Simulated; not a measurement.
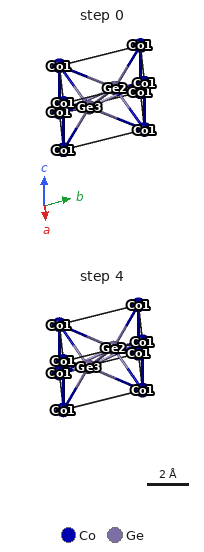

The structure of solid CoGe₂ (a generated structure, set up in P6/mmm) (coarse preliminary run) before (top) and after (bottom) a relaxation, at one scale.

The picture is a ball-and-stick view of the cell of the calculation, seen from a free direction.

Computed with DFT PBE, scalar-relativistic, plane waves, PAW.

Input file:
```yaml
crystal:
  lattice:
    - [4.700184045, 0.0, 0.0]
    - [-2.3500920225, 4.0704787854, 0.0]
    - [0.0, 0.0, 2.4690245879]
  atoms:
    - { symbol: Co, position: [0.0, 0.0, 0.0], spin: 1.63 }
    - { symbol: Ge, position: [0.3333333333, 0.6666666667, 0.5] }
    - { symbol: Ge, position: [0.6666666667, 0.3333333333, 0.5] }
basis:
  ecutwfc: 420
kpoints:
  mp_grid: { grid: [6, 6, 8] }
hamiltonian:
  xc: pbe
scf:
  occupations: { method: gaussian, width: 0.1 }
  lower_state_search: "off"
output:
  forces: true
  stress: true
  eigenvalues: true
  populations: true
magnetization:
  spin_polarized: true
relax:
  adjacent_minimum: "off"
  f_tol: 0.04
  max_steps: 70
  cell: { stress_tol: 0.4 }
```

Launched with:
```bash
dft run input.yaml --threads 1 --pin off --max-ram 2560MiB --backend cpu --events-out ev --progress --plain --runs-dir out
```

**Summarise the run.**

Over 3 accepted moves (4 points after the start) the energy falls by 0.101 eV per cell of the calculation. All forces vanish by symmetry, so only the cell relaxes. Pressure: 1.61 GPa at the start and 0.07 GPa at the end. The SCF was repeated once at an unchanged geometry on a basis and grid sized afresh for the cell, which shifted the energy by 0.2 meV per cell of the calculation at most. No atom moves by more than 0.005 Å relative to the cell. The volume changes by −0.4 %, with a = b 4.700 → 4.588 Å (−2.4 %), c 2.469 → 2.581 Å (+4.5 %). Near-neighbour distances that change, for instance: Co1–Co1 2.469 → 2.581 Å, Ge2–Ge2 2.469 → 2.581 Å, Ge2–Ge3 2.714 → 2.649 Å, Co1–Ge2 2.981 → 2.947 Å. The space group stays P6/mmm (No. 191). Cost: 14 s on 1 thread of AMD EPYC 9R45 96-Core Processor (Zen 5), with other jobs on the host, peak memory 0.43 GiB.
